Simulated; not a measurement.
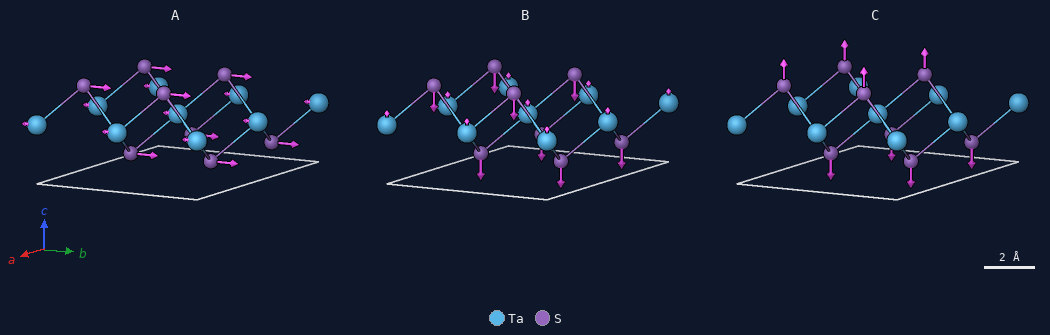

Modes of a free-standing layer of TaS2 (a generated structure), space group P-3m1 (No. 164), at the zone centre (one member of each degenerate set). The pink arrows give the relative displacements of the atoms. The picture is a ball-and-stick view of the 2 × 2 repeat of the cell, outlined in the plane, without the vacuum, seen from a free direction.

These are results of DFT PBE, scalar-relativistic, plane waves, PAW, not measurements.

The frequencies depend somewhat on the k-mesh and the smearing.

### Give the symmetry species and the selection rules of each.

A is E_u, infrared-active by symmetry (201 cm⁻¹). B is A₂u, infrared-active by symmetry (361 cm⁻¹). C is A₁g, Raman-active by symmetry (358 cm⁻¹). The crystal has a centre of inversion, so no mode is both. In a metal the free carriers screen the infrared response.

Limits of the set-up: the cell has an odd number of electrons but was run without spin polarisation; an odd number of electrons was run without spin polarisation, which fails if the electron would localise.

Timing: the PBE phonon run behind this took 15 min (wall time) on one thread of Intel Xeon 6975P-C (Granite Rapids), with a peak memory of 1.9 GiB. Command: `dft run input.yaml --threads 1 --pin off --max-ram 3072MiB --backend cpu --events-out ev --progress --plain --runs-dir out`. The host was shared with other jobs. The program was a development build.
